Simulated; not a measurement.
Consider Al₇Co₈.

The calculation's input:

```
crystal:
  lattice:
    - [-0.00086, 0.001022, -5.668555]
    - [5.637189, 0.00686, -2.833418]
    - [-0.006779, -5.638448, -2.833256]
  atoms:
    - { symbol: Al, position: [0.5002706165, 0.500911529, 0.5006191723] }
    - { symbol: Al, position: [0.2511487655, 0.5010833266, 0.9990152921] }
    - { symbol: Al, position: [0.7492377658, 0.500720628, 0.0019791219] }
    - { symbol: Al, position: [0.2513345749, 0.9991662374, 0.5005854352] }
    - { symbol: Al, position: [0.7494108644, 0.002323112, 0.5001651823] }
    - { symbol: Al, position: [0.5001615429, 0.0008722642, 0.0005840571] }
    - { symbol: Al, position: [0.0001198209, 0.0008283341, 0.0006761125] }
    - { symbol: Co, position: [0.4889953255, 0.2554520228, 0.2550887168] }
    - { symbol: Co, position: [0.0025529999, 0.2557173648, 0.25530638] }
    - { symbol: Co, position: [0.2434890263, 0.2552192624, 0.7466915504] }
    - { symbol: Co, position: [0.7569144953, 0.2545725212, 0.7461499282] }
    - { symbol: Co, position: [0.2436183823, 0.7468754519, 0.2548762796] }
    - { symbol: Co, position: [0.7569232115, 0.7464369191, 0.25437603] }
    - { symbol: Co, position: [0.5110949984, 0.746579088, 0.746113745] }
    - { symbol: Co, position: [0.997868484, 0.7461706394, 0.7456765048] }
basis:
  ecutwfc: 420
kpoints:
  mp_grid: { grid: [7, 6, 6] }
hamiltonian:
  xc: pbe
scf:
  occupations: { method: gaussian, width: 0.1 }
  n_extra_bands: 8
output:
  forces: true
  stress: true
  eigenvalues: true
  populations: true
  dos:
    method: { smearing: { sigma: 0.1, scheme: gaussian } }
    projected: true
    de: 0.02
  write_density: true
  write_potential: true
  elf: true
  volumetric_format: npy
```

Launched as:

```sh
dft run input.yaml --threads 4 --pin off --max-ram 9216MiB --backend cpu --events-out ev --progress --plain --runs-dir out
```

Below, planes, directions and counts refer to the conventional cell (a = 5.67 Å, b = 7.96 Å, c = 7.98 Å, α = 90.01°, β = 90.00°, γ = 90.03°).

Space group Immm (the run itself found P1); a generated structure, not necessarily the stable one; computed without spin polarisation.

All numbers below come from an electronic-structure code, DFT PBE, scalar-relativistic, plane waves, PAW.

> What can the converged valence pseudo-density and electron localisation function tell about the bonding?

Al–Co (2.43 Å): ρ is about 0.34 e/Å³ halfway; the ELF is about 0.40 at the midpoint.
Co–Co (2.76 Å): the density is about 0.27 e/Å³ at the midpoint; the ELF is about 0.40 at the midpoint.
Al–Co (2.47 Å): ρ is about 0.32 e/Å³ halfway; the ELF is about 0.35 at the midpoint.
Co–Co (2.91 Å): the density is about 0.24 e/Å³ at the midpoint; the ELF is about 0.40 at the midpoint.

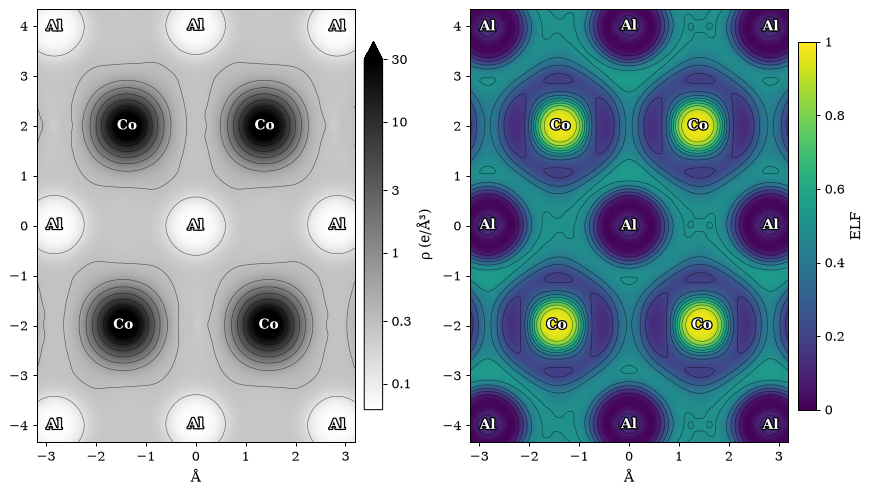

Computed valence pseudo-density and electron localisation function on the (010) plane of the conventional cell, in this order. 

The density is the valence pseudo-density of a PAW calculation; it isn't the true density close to the nuclei.

Timing: the PBE single point behind this (15 atoms in its input) needed 71 s of wall time on 4 threads of Intel Xeon Platinum 8488C (Sapphire Rapids), with a peak memory of 1.6 GiB. The host was shared, so the time is rough. The program was a development build.
